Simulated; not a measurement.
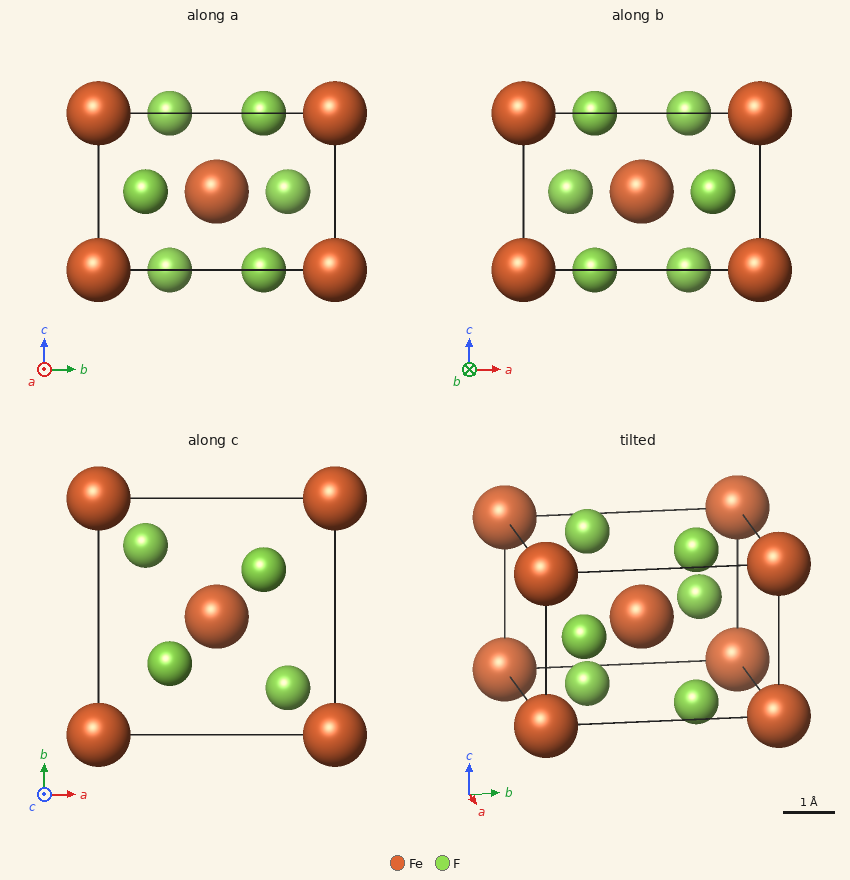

Spheres-only representation of a periodic structure, projected along the a axis, along the b axis, along the c axis and slightly off an axis. The conventional unit cell is outlined; an atom on or near a face, edge or corner is repeated at each equivalent position.

Lattice parameters: a = 4.678 Å, b = 4.678 Å, c = 3.102 Å, α = 90.00°, β = 90.00°, γ = 90.00°. Put a along x and b in the xy plane.

Question: Record the structure as a POSCAR file, with free fractional coordinates to two decimals.

Answer:
```
Fe F
1.0
     4.678    0.000    0.000
     0.000    4.678    0.000
     0.000    0.000    3.102
Fe F
2 4
Direct
  0.00 0.00 0.00
  0.50 0.50 0.50
  0.30 0.30 0.00
  0.20 0.80 0.50
  0.70 0.70 0.00
  0.80 0.20 0.50
```

Provenance: a generated cell, made by putting these elements into a known structure type (the compound may or may not exist in this form); not relaxed. It was run through an electronic-structure code as a DFT input.

At this level of theory the cell isn't at rest (compressed, at 12 GPa), so its distances can differ from those at equilibrium, the more so the softer the solid.

Cost: the run behind this (6 atoms in its input) took 43 s (wall time) on one thread (processor not recorded). The program was a development build.
